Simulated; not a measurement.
Consider AlCu$_{3}$.

```
Al Cu
1.0
     2.67995    0.00000    0.00000
    -1.33998    2.32091    0.00000
     0.00000    0.00000    8.23380
Al Cu
1 3
Direct
  0.66667 0.33333 0.00000
  0.33333 0.66667 0.74943
  0.33333 0.66667 0.25057
  0.66667 0.33333 0.50000
```

Space group P-6m2; a structure generated by program, which may or may not match a known phase; computed without spin polarisation.

Theory: DFT PBE, scalar-relativistic, plane waves, PAW.

### What will maps of the valence pseudo-density and electron localisation function show?

Cu–Cu (2.57 Å): the density is about 0.26 e/Å³ at the midpoint; the ELF is about 0.25 at the midpoint (no localised pair shows between them).
Al–Cu (2.58 Å): ρ at the midpoint is about 0.27 e/Å³; the ELF is about 0.40 at the midpoint.

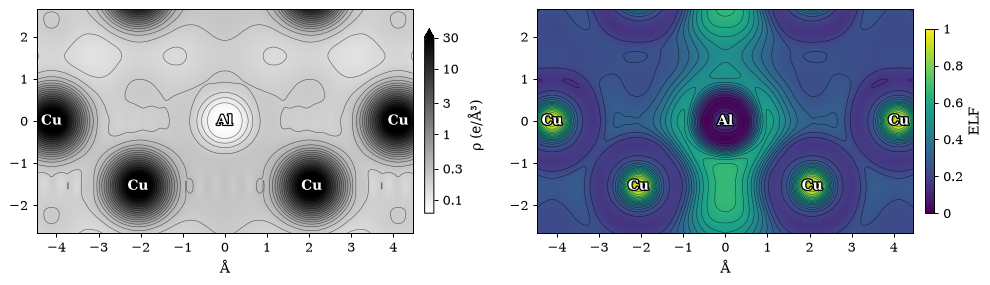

Computed valence pseudo-density and electron localisation function on the (110) plane of the conventional cell, in this order. 

Core electrons are frozen (PAW), and the valence fields are smoothed inside the atomic spheres.

The PBE cell relaxation behind this (4 atoms in its input) took 1.7 min of wall time on one thread of Intel Xeon 6975P-C (Granite Rapids), with a peak memory of 0.54 GiB. The host was shared, so the time is rough. The program was a development build.
